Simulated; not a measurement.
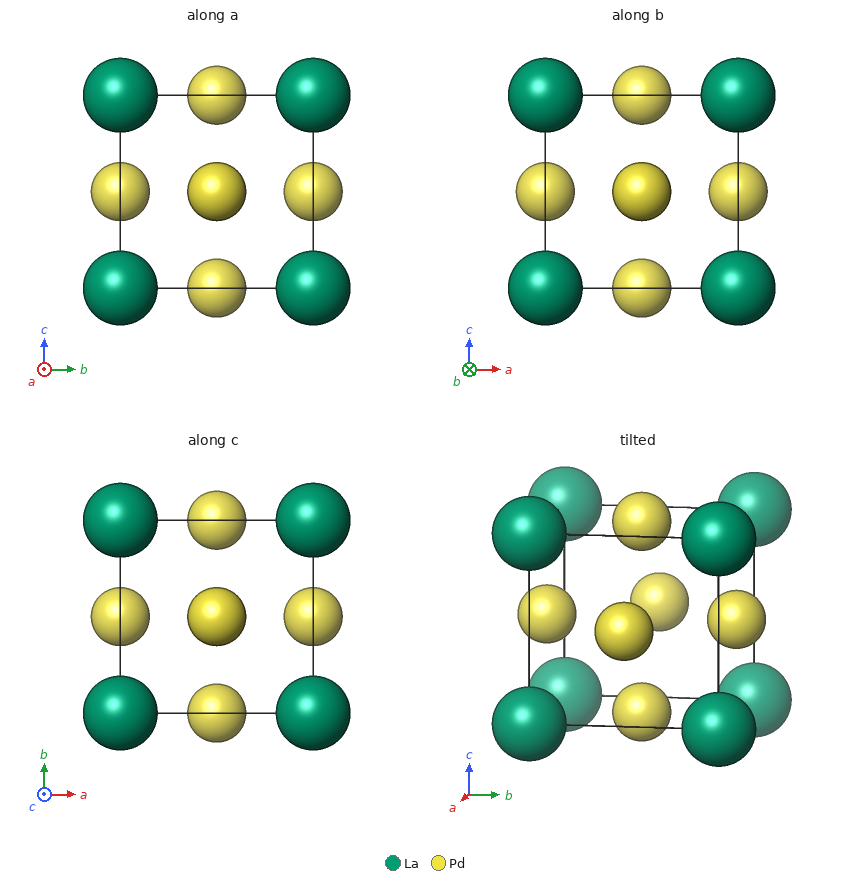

The image is a spheres-only drawing of a crystal, viewed along the a axis, along the b axis, along the c axis and slightly off an axis. The wireframe shows the conventional unit cell.

Lattice parameters: a = 4.2420 Å, b = 4.2420 Å, c = 4.2420 Å, α = 90.000°, β = 90.000°, γ = 90.000°.

**Transcribe the picture into a CIF with its space group and independent sites.**

```cif
data_structure
_symmetry_space_group_name_H-M 'P m -3 m'
_symmetry_Int_Tables_number 221
_cell_length_a 4.2420
_cell_length_b 4.2420
_cell_length_c 4.2420
_cell_angle_alpha 90.000
_cell_angle_beta 90.000
_cell_angle_gamma 90.000
_cell_volume 76.34
loop_
_atom_site_label
_atom_site_type_symbol
_atom_site_symmetry_multiplicity
_atom_site_Wyckoff_symbol
_atom_site_fract_x
_atom_site_fract_y
_atom_site_fract_z
_atom_site_occupancy
La1 La 1 a 0.0000 0.0000 0.0000 1
Pd1 Pd 3 c 0.0000 0.5000 0.5000 1
```

Provenance: a structure type known for this compound. Earlier steps of the study may have refined or changed the cell and positions. A calculation with the program used it as input.

At this level of theory the cell isn't at rest (stretched, at -7 GPa), so its distances can differ from those at equilibrium, the more so the softer the solid.

Timing: the PBEsol single point behind this (4 atoms in its input) took 2.8 s of wall time on 4 threads (processor not recorded). The program was a development build.
